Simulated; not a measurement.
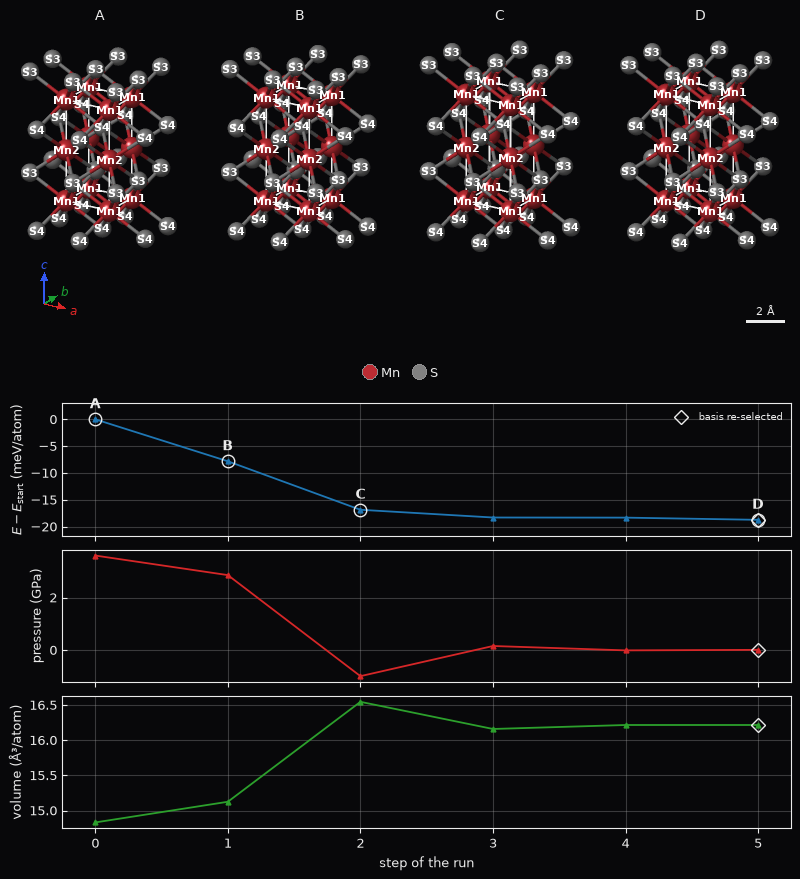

Frames of a relaxation of a crystal of MnS (built on the nickel arsenide type), marked on the history of the run. A ball-and-stick model of the cell of the calculation, seen slightly off an axis.

Theory: DFT PBE, scalar-relativistic, plane waves, PAW. Set-up: plane-wave cutoff 420 eV; k-point mesh 12 × 12 × 8; occupations gaussian; smearing width 0.1 eV; collinear spin; cell and atoms relaxed; force threshold 0.01 eV/Å; at most 80 steps.

> What happens along the run?

The atoms keep their places relative to the cell (all moves are under 0.005 Å). Cell: a = b 3.535 → 3.608 Å (+2.0 %), c 5.480 → 5.754 Å (+5.0 %). Volume +9.3 %. Some distances before and after: Mn1–Mn2 2.740 → 2.877 Å, Mn1–S3 2.458 → 2.531 Å. The space group stays P6_3/mmc (No. 194). After 4 accepted moves (5 points after the start) the energy has fallen by 18.7 meV per atom. All forces vanish by symmetry, so only the cell relaxes. The pressure goes from 3.60 to 0.01 GPa. The SCF was repeated once at an unchanged geometry on a basis and grid sized afresh for the cell, which shifted the energy by 0.4 meV per atom at most. The run may lie on a higher electronic state than the lowest, so the end point isn't shown to be the ground-state structure. The run took 2.2 min on 1 thread of Arm Neoverse V2, on a shared host, peak memory 0.54 GiB. Energy changes below include the shifts from bases selected anew. From step 0 to 1: volume +2.0 %, energy −7.8 meV per atom. From step 1 to 2: volume +9.4 %, energy −9.0 meV per atom. From step 2 to 5: volume −2.0 %, energy −1.9 meV per atom.
